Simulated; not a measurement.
System: ZnSnSb₂.

Input file:

```
crystal:
  lattice:
    - [4.4264511213, 0.0, 0.0]
    - [-2.2132255606, 3.8334191196, 0.0]
    - [0.0, 0.0, 7.2834360831]
  atoms:
    - { symbol: Zn, position: [0.3333333333, 0.6666666667, -0.0288935991] }
    - { symbol: Sn, position: [0.6666666667, 0.3333333333, 0.5236701825] }
    - { symbol: Sb, position: [0.3333333333, 0.6666666667, 0.3469713237] }
    - { symbol: Sb, position: [0.6666666667, 0.3333333333, 0.908252093] }
kpoints:
  mp_grid: { grid: [6, 6, 4] }
hamiltonian:
  xc: r2scan
  dispersion: rvv10
scf:
  occupations: { method: fermi_dirac, width: 0.03 }
relax:
  f_tol: 0.01
  cell: {}
  max_steps: 120
output:
  write_density: true
  write_potential: true
  elf: true
  volumetric_format: npy
```

Launched as:

```sh
dft run input.yaml --threads 2 --pin off --max-ram 2211MiB --backend cpu --events-out ev --progress --plain --runs-dir out
```

Below, planes, directions and counts refer to the conventional cell (a = 4.43 Å, b = 4.43 Å, c = 7.31 Å, α = 90.00°, β = 90.00°, γ = 120.00°).

The fields are those of the relaxed geometry.

Space group P3m1; started from the II-IV-V2 ordering on wurtzite lattice prototype, which need not be the ambient phase.

Method: DFT, r2SCAN+rVV10, plane waves, PAW.

Q: Predict the valence pseudo-density and electron localisation function between the atoms.

A: Zn–Sb (2.60 Å): ρ is about 0.42 e/Å³ halfway; the ELF peaks at about 0.65 between the atoms.
Sn–Sb (2.79 Å): ρ is about 0.39 e/Å³ halfway; the ELF peaks at about 0.65 between the atoms.
Zn–Sb (2.75 Å): ρ is about 0.32 e/Å³ halfway, with its minimum of 0.28 e/Å³ about 1.2 Å from Zn; the ELF peaks at about 0.65 between the atoms.
Sn–Sb (2.86 Å): the density is about 0.37 e/Å³ at the midpoint; the ELF peaks at about 0.70 between the atoms.

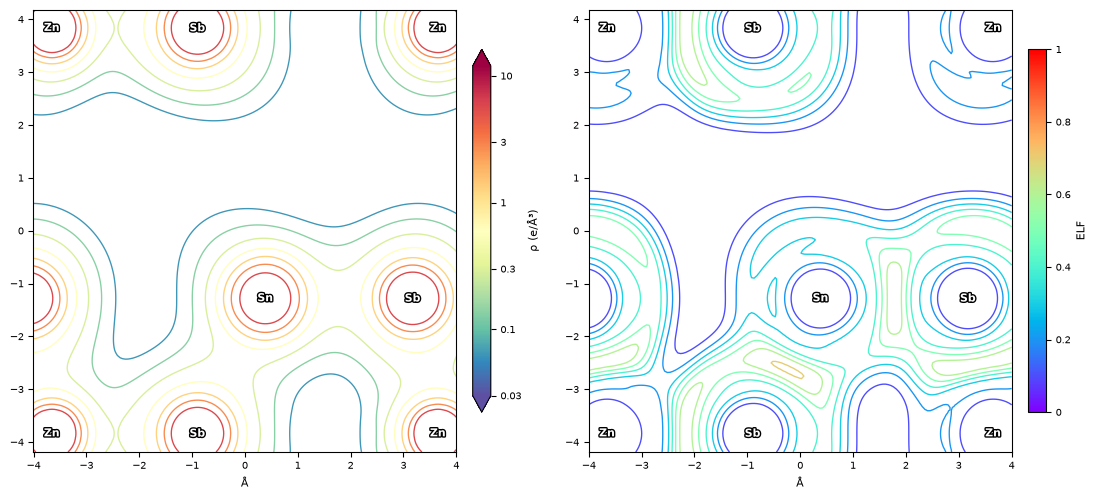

Computed valence pseudo-density and electron localisation function on the (110) plane of the conventional cell, in this order. 

In a PAW calculation such maps are meaningful between the atoms, not at the nuclei.

Timing: the r2SCAN+rVV10 relaxation behind this (4 atoms in its input) took 2.4 min (wall time) on 2 threads of AMD EPYC (Zen 3), with a peak memory of 0.89 GiB. The host was shared with other jobs. The program was a development build.
